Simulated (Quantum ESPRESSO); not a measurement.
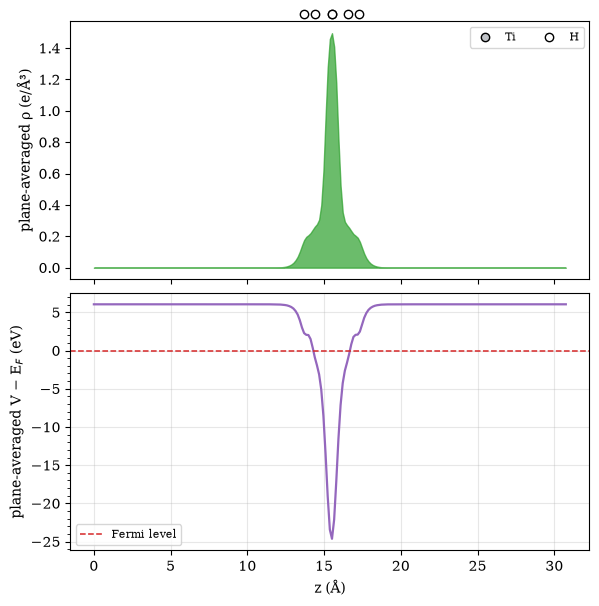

Figure 1: TiH₅. Plane average of the electrostatic potential energy of an electron and of the valence charge density (pseudo) across the slab. Circles mark the heights of the atoms.

The calculation used Kohn-Sham DFT of a periodic cell, PBE, PseudoDojo 0.4.1 SR PBE standard in Quantum ESPRESSO.

**How far above the Fermi level of the calculation is the vacuum level?**

6.1 eV.

**What are the slab's thickness and the vacuum gap?**

The outermost nuclei are 3.5 Å apart, in 5 atomic planes; the rest of the cell's height, 27.3 Å, is vacuum.

Time and hardware: the Quantum ESPRESSO run behind this took 7.1 min of wall time on one thread of AMD EPYC (Zen 3). The host was shared with other jobs, which can slow a run. Quantum ESPRESSO was version 7.5.
